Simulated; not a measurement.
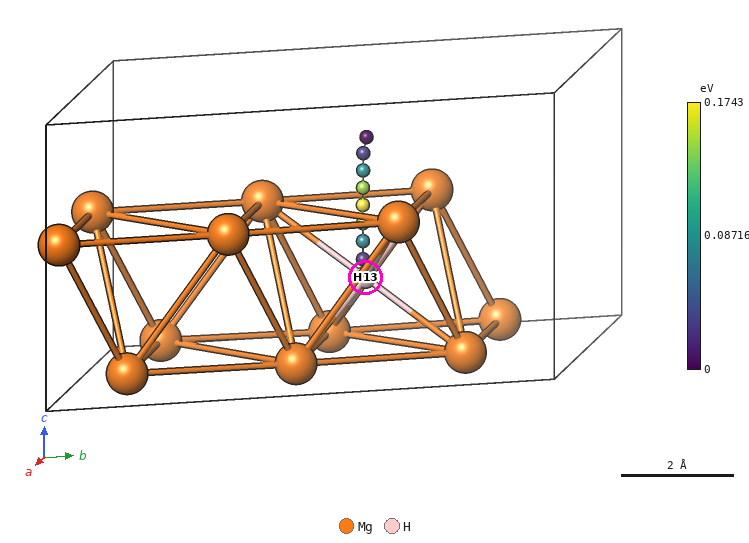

A nudged-elastic-band calculation for Mg with an interstitial H (13 atoms in the cell). Images are numbered from 0 (start) to 8 (end). The start is drawn whole; smaller spheres mark the moving atoms (H) in the later images, joined by lines and coloured by the energy of the image relative to the start. Style: ball-and-stick. Shown: the simulation cell (origin moved), slightly off an axis. The moving atom is ringed, with any periodic copies. Bonds to atoms that aren't drawn are left out.

Method: DFT PBE, scalar-relativistic, plane waves, PAW. Settings: plane-wave cutoff 420 eV; k-point mesh 3 × 2 × 3; Gaussian smearing 0.05 eV; 7 movable images; climbing image; force threshold 0.03 eV/Å; iteration limit 74; starting path by image-dependent pair potential.

What moves, how far, and at what cost in energy?

Answer. The H atom travels furthest, 2.55 Å from end to end, along +c, on a path that bends up to 0.08 Å away from the straight line. At the highest image its nearest neighbour (Mg) is 1.90 Å away, against 2.24 Å at the start, and the surrounding atoms stand up to 0.09 Å off the mean of their end positions. The barrier is about 0.174 eV in both directions, with image 4 at the top; the ends have nearly the same energy. The band converged in 4 iterations. The largest component of the band force went from 0.71 to 0.027 eV/Å. The climbing image converged on the top of the path. A check of its curvatures didn't confirm a first-order saddle.

Limits of the set-up: the k-point mesh may be coarse for a cell with partly filled bands; the periodic images lie only 5.2 Å apart, so the values are limited by the cell's size.

The run took 4 min on 2 threads of INTEL(R) XEON(R) PLATINUM 8581C CPU @ 2.10GHz (Emerald Rapids) (shared host), peak memory 1.4 GiB.
